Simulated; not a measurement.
## Electronic structure of CuO in real space

```xyz
4
Lattice="3.1755 0.0000 0.0000 0.0000 3.1755 0.0000 0.0000 0.0000 4.6495" Properties=species:S:1:pos:R:3 pbc="T T T"
Cu    0.0000    0.0000    0.0000
Cu    1.5877    1.5877    0.0000
O     1.5877    0.0000    1.2414
O     0.0000    1.5877    3.4081
```

Space group P4/nmm; a generated structure, not necessarily the stable one; not relaxed (largest force 0.9 eV/Å); computed pressure about 17 GPa in this cell.

Method: Kohn-Sham DFT of a periodic cell, PBE, built-in PAW.

Core electrons are frozen (PAW), and the valence fields are smoothed inside the atomic spheres.

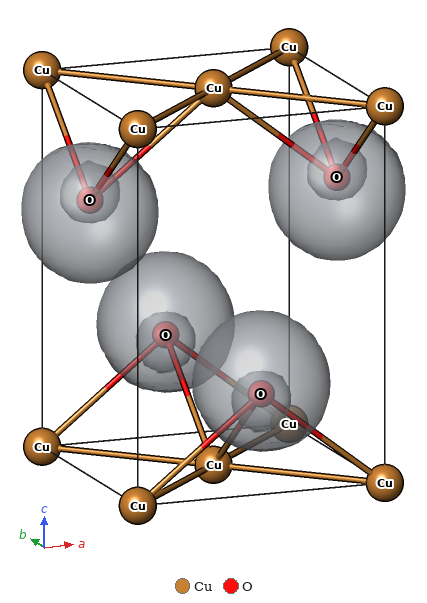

Figure 1. Isosurface of the ELF at 0.7 (grey), seen slightly off an axis. Only the valence region is drawn (cores and ρ < 0.01 e/Å³ removed). Sticks mark near contacts.

### What do the ELF domains correspond to?

At this value the surface marks out two regions wrapped around O (the valence shell of each), counted in one cell of 4 atoms. Regions shared between cells count once. Profiles from the grid: Cu–O (2.02 Å): the ELF peaks at about 0.80 in the valence shell of O, 0.6 Å from its nucleus, and is about 0.20 at the midpoint; no shared electron pair shows on this line. Cu–Cu (2.25 Å): the ELF is about 0.15 at the midpoint: no localised pair shows between them.

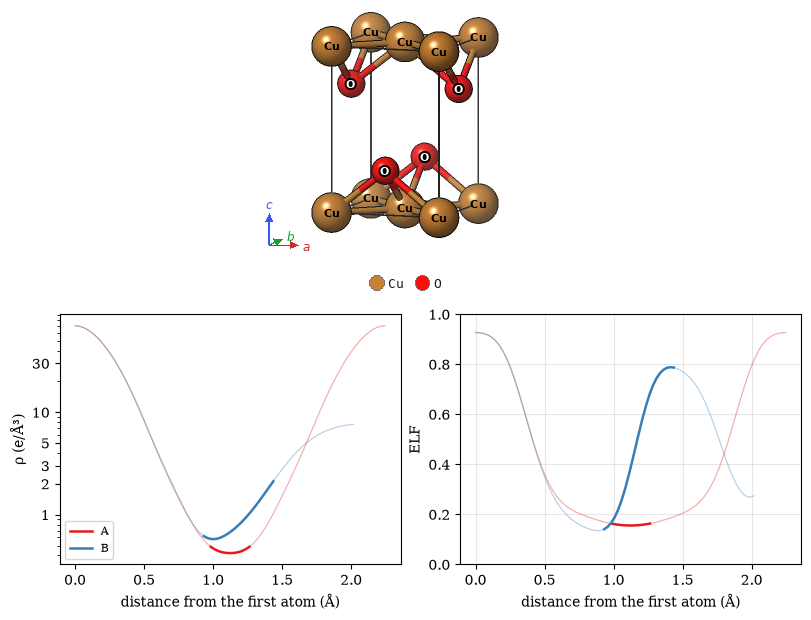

Figure 2. Valence electron density and electron localisation function along straight lines between neighbouring atoms. Thin, pale parts lie inside the atomic spheres. The structure is drawn too.

### Which curve belongs to which contact (Cu–Cu and Cu–O)? The first atom named is at distance zero.

Curve A: Cu–Cu (2.25 Å): the density is about 0.42 e/Å³ at the midpoint; the ELF is about 0.15 at the midpoint; no shared electron pair shows on this line. Curve B: Cu–O (2.02 Å): ρ is about 0.58 e/Å³ halfway; the ELF peaks at about 0.80 in the valence shell of O, 0.6 Å from its nucleus, and is about 0.20 at the midpoint (no localised pair shows between them).

### Metal or insulator at this level of theory?

It has no gap at the Fermi level in this calculation; for some compounds with open d or f shells that is a failure of the functional, or of the magnetic order tried, and not a property.

Run time: a run of the PBE single point behind this (4 atoms in its input) took 1.3 s of wall time on 2 threads of AMD EPYC 9R45 (Zen 5), with a peak memory of 0.39 GiB. Launch command: `dft run input.yaml --threads 2 --pin off --max-ram 5120MiB --backend cpu --events-out ev --progress --plain --runs-dir out`. The host was shared, and the program was a development build.
